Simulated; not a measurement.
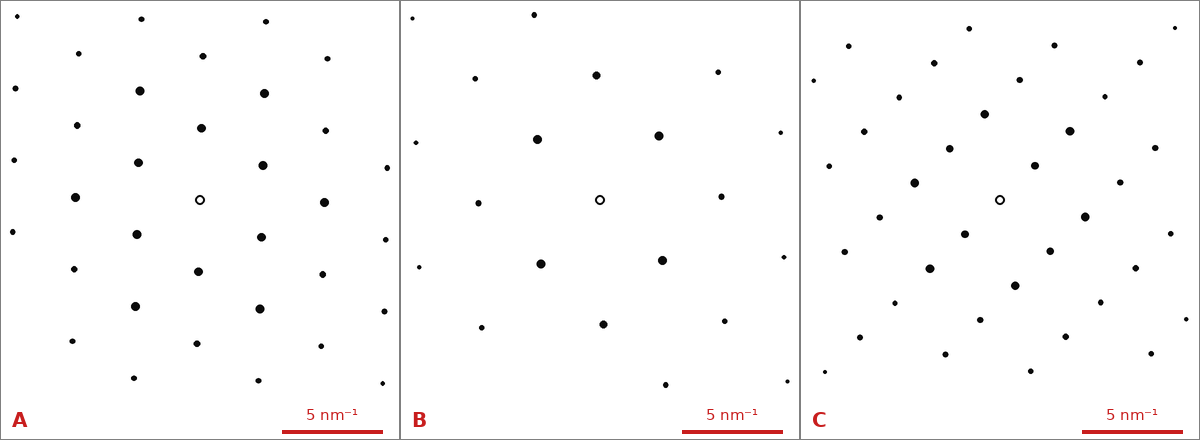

Computed electron diffraction patterns, 200 kV, single scattering only, B = 0.5 Å².

All three come from SmB2, space group P6/mmm (No. 191), a = 3.214 Å, c = 4.078 Å (hexagonal axes). Structure: the geometry relaxed with DFT PBEsol, scalar-relativistic, plane waves, PAW.

```csv
atom,site,symmetry,x,y,z
Sm,1a,6/mmm,0.0000,0.0000,0.0000
B,2d,-6m2,0.3333,0.6667,0.5000
```

Question: Assign the zone axes [001], [100], [211] to A, B and C.

Answer: A is [001]: hexagonal net of 1 -1 0 at d = 2.78 Å and 1 0 0 at d = 2.78 Å, at 60.0°. B is [211]: centred rectangular net of 0 1 -1 at d = 2.30 Å and -1 1 1 at d = 2.30 Å, at 88.7°. C is [100]: rectangular net of 0 0 1 at d = 4.08 Å and 0 1 0 at d = 2.78 Å, at 90.0°.

Time and hardware: the PBEsol cell relaxation behind this (3 atoms in its input) took 43 s of wall time on 4 threads (processor not recorded). The program was a development build.
